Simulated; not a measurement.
CsAuCl$_{4}$

```
Cs Au Cl
1.0
     5.19390    0.00000    0.00000
    -2.59695    4.49805    0.00000
     0.00000    0.00000   22.54839
Cs Au Cl
3 3 12
Direct
  0.00000 0.00000 0.00000
  0.66667 0.33333 0.33333
  0.33333 0.66667 0.66667
  0.33333 0.66667 0.16667
  0.00000 0.00000 0.50000
  0.66667 0.33333 0.83333
  0.33333 0.66667 0.26824
  0.00000 0.00000 0.60157
  0.66667 0.33333 0.93491
  0.66667 0.33333 0.16724
  0.33333 0.66667 0.50057
  0.00000 0.00000 0.83391
  0.00000 0.00000 0.16609
  0.66667 0.33333 0.49943
  0.33333 0.66667 0.83276
  0.33333 0.66667 0.06509
  0.00000 0.00000 0.39843
  0.66667 0.33333 0.73176
```

Space group R-3m; a cell that goes back to a database of computed crystals (as listed there, or changed since), not necessarily the ambient phase; started from the BaSrI4-166 prototype, which need not be the ambient phase.

All numbers below come from DFT, r2SCAN+rVV10, plane waves, PAW.

In a PAW calculation such maps are meaningful between the atoms, not at the nuclei.

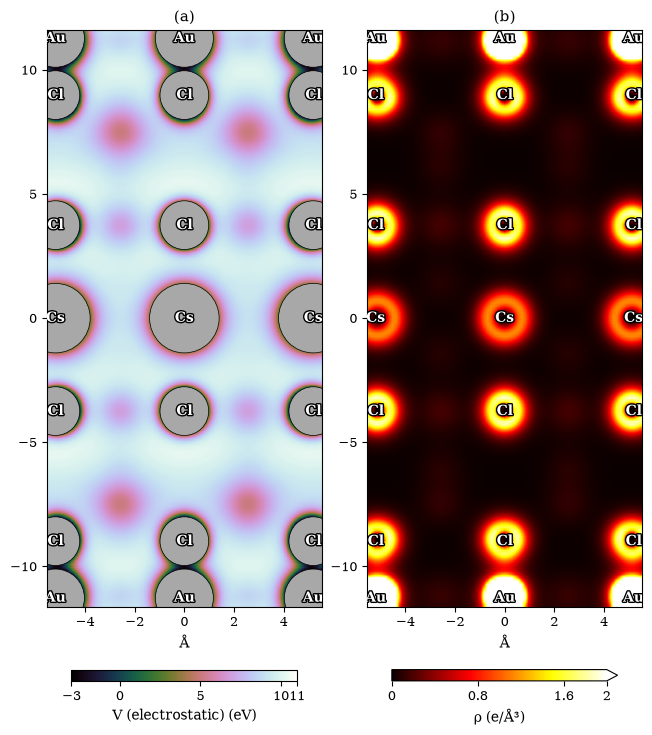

Figure 1. (a) electrostatic potential energy of an electron; (b) valence charge density (pseudo) on the (010) plane of the conventional cell. Grey discs cover the atomic cores in the potential map.

Question: Read the bonding off the picture.

Answer:
- The section cuts through Cs, Au and Cl sites.
- Au–Cl (2.29 Å): ρ is about 0.73 e/Å³ halfway.
- Cs–Cl (3.75 Å): the density is about 0.04 e/Å³ at the midpoint.
- Between the atoms the lowest density in this plane is 0.004 e/Å³.
- Outside the cores the potential energy rises away from the atoms and is highest about 1.8 Å from the nearest atoms; its zero is arbitrary.

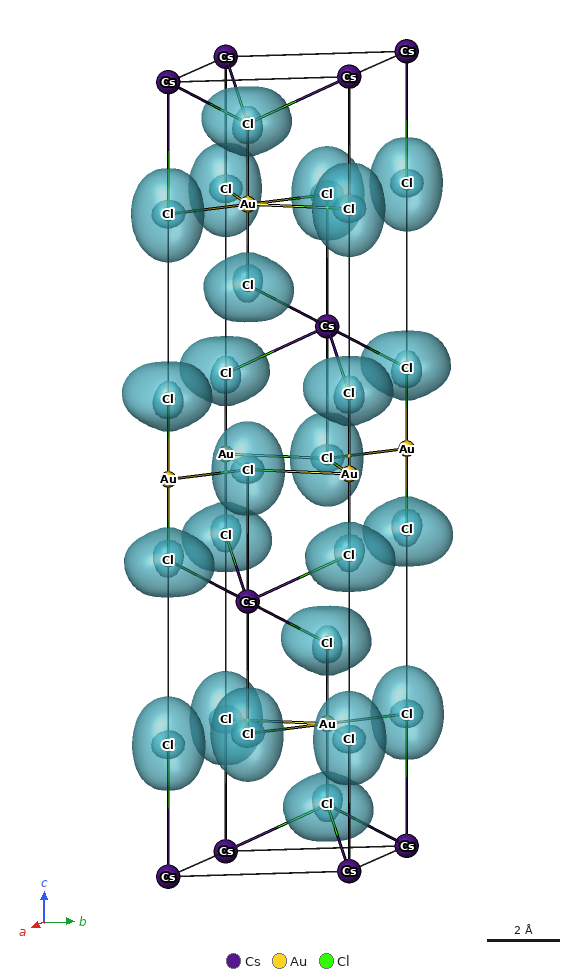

Figure 2. Isosurface of the electron localisation function at 0.75 (cyan), seen slightly off an axis. Only the valence region is drawn (cores and ρ < 0.01 e/Å³ removed). Sticks mark near contacts.

Question: Where are the electrons localised?

Answer: The surface consists of twelve regions wrapped around Cl (the valence shell of each), counted in one cell of 18 atoms. Any copies at cell faces, edges or corners count once. Along the contacts the grid gives the following. Au–Cl (2.29 Å): the ELF peaks at about 0.80 in the valence shell of Cl, 0.8 Å from its nucleus, and is about 0.35 at the midpoint. Cs–Cl (3.34 Å): the ELF is about 0.05 at the midpoint: a largely ionic contact.

Timing: the r2SCAN+rVV10 single point behind this (6 atoms in its input) needed 40 s of wall time on 2 threads of Intel Xeon Platinum 8488C (Sapphire Rapids), with a peak memory of 1.3 GiB. Command: `dft run input.yaml --threads 2 --pin off --max-ram 2211MiB --backend cpu --events-out ev --progress --plain --runs-dir out`. The host was shared, and the program was a development build.
